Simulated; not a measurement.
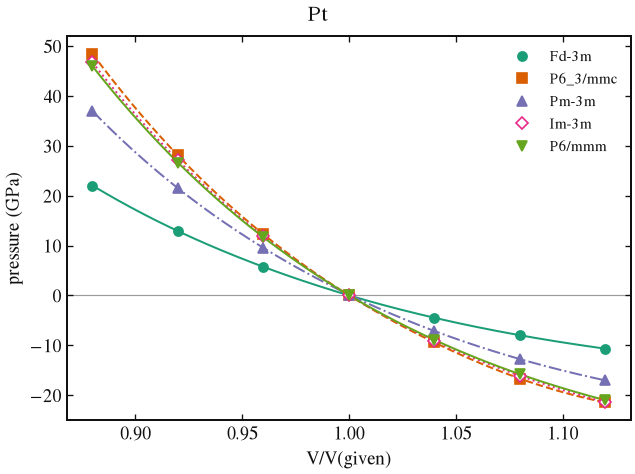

The figure shows the pressure against V/V(given), with one curve for each structure, for Pt.

Method: plane-wave DFT, scalar-relativistic PAW made under PBE with cores redone for the functional, no dispersion; the given relaxed cell is scaled uniformly, energy at zero smearing counts from the unscaled cell, pressure at the given Fermi-Dirac smearing is positive in compression. Level: r2SCAN, spin-polarised.

```json
{"setting": "wave cutoff", "value": "500 eV"}
{"setting": "smearing width", "value": "0.05 eV"}
```

Settings that differ: Fd-3m: k mesh 11×11×11; P6_3/mmc: k mesh 15×15×4; Pm-3m: k mesh 14×14×14; Im-3m: k mesh 16×16×16; P6/mmm: k mesh 9×9×13; V(given) differs: Fd-3m 23.62 Å³/atom, P6_3/mmc 15.35 Å³/atom, Pm-3m 17.64 Å³/atom, Im-3m 15.48 Å³/atom, P6/mmm 15.68 Å³/atom.

Tabulate the plotted points.

Fd-3m:
```tsv
V/V(given)	pressure (GPa)
0.88	22.03
0.92	12.90
0.96	5.73
1.00	0.02
1.04	-4.48
1.08	-7.98
1.12	-10.68
```

P6_3/mmc:
```tsv
V/V(given)	pressure (GPa)
0.88	48.46
0.92	28.07
0.96	12.26
1.00	0.03
1.04	-9.43
1.08	-16.67
1.12	-21.45
```

Pm-3m:
```tsv
V/V(given)	pressure (GPa)
0.88	36.97
0.92	21.49
0.96	9.53
1.00	0.17
1.04	-7.13
1.08	-12.76
1.12	-17.04
```

Im-3m:
```tsv
V/V(given)	pressure (GPa)
0.88	46.72
0.92	27.12
0.96	11.86
1.00	0.03
1.04	-9.11
1.08	-16.11
1.12	-21.41
```

P6/mmm:
```tsv
V/V(given)	pressure (GPa)
0.88	45.95
0.92	26.64
0.96	11.66
1.00	0.05
1.04	-8.91
1.08	-15.79
1.12	-21.01
```

Limits of the calculation: search for a lower magnetic state is off.

Cost: 35 timed runs behind this (r2SCAN equation of state) took 7.8 s to 1.8 min of wall time each (median 15 s), on 2 threads of Arm Neoverse V1 or Arm Neoverse V2. Launch command: `dft run input.yaml --threads 2 --pin off --max-ram 6144MiB --backend cpu --events-out ev --progress --plain --runs-dir out`. The hosts were shared, and the program was a development build.
